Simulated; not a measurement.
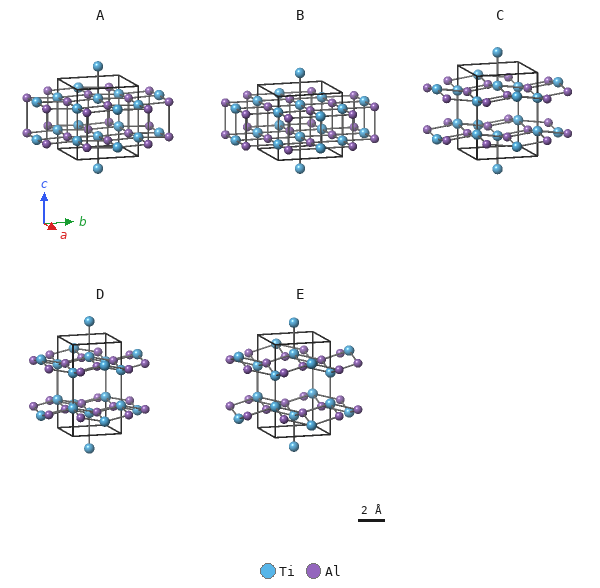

5 geometries from one relaxation of a crystal of TiAl (a generated structure, set up in I4/mmm) (coarse preliminary run), in shuffled order. Style: ball-and-stick. Shown: the conventional cell (2 times the calculation's cell), slightly off an axis. Lengths and directions refer to the drawn axes.

These are results of an electronic-structure code, DFT PBE, scalar-relativistic, plane waves, PAW, not measurements. Settings: plane-wave cutoff 420 eV; k-point mesh 6 × 6 × 6; occupations gaussian; smearing width 0.1 eV; no spin polarisation; cell and atoms relaxed; force threshold 0.04 eV/Å; at most 70 steps.

Put them in the order of the run, from the start to the converged end.

Answer. D, E, C, A, B. They are steps 0, 3, 6, 9, 18, at +3281 meV per atom, +957 meV per atom, +540 meV per atom, +238 meV per atom relative to the last. After 15 accepted moves (18 points after the start) the energy has fallen by 3281 meV per atom. The largest force component goes from 5.2 to under 0.0001 eV/Å. The pressure goes from 90.67 to −0.04 GPa. The SCF was repeated 3 times at an unchanged geometry on a basis and grid sized afresh for the cell, which shifted the energy by 128 meV per atom at most. The largest moves relative to the cell, 0.29 Å, are those of Ti atoms. Al stays in place. Cell: a = b 4.039 → 5.396 Å (+33.6 %), c 7.440 → 5.184 Å (−30.3 %). Volume +24.4 %. Near-neighbour distances that change, for instance: Ti–Ti 4.554 → 2.592 Å, Al–Al 3.720 → 2.592 Å, Ti–Ti 2.975 → 3.816 Å, Al–Ti 2.062 → 2.698 Å. New near contacts form: Al–Al (3.72 → 2.59 Å), Ti–Ti (4.55 → 2.59 Å). Among the angles between lasting bonds that change: Al–Ti–Al 156.7° → 180.0°, Ti–Al–Ti 156.7° → 180.0°, Ti–Ti–Al 101.7° → 90.0°. The space group (tolerance 0.01 Å) goes from I4/mmm (No. 139) to P4/mmm (No. 123).

Run time: the PBE cell relaxation behind this (4 atoms in its input) took 70 s (wall time) on one thread of Intel Xeon at 2.7 GHz, with a peak memory of 0.39 GiB. Launch command: `dft run input.yaml --threads 1 --pin off --max-ram 2560MiB --backend cpu --events-out ev --progress --plain --runs-dir out`. The host was shared with other jobs. The program was a development build.
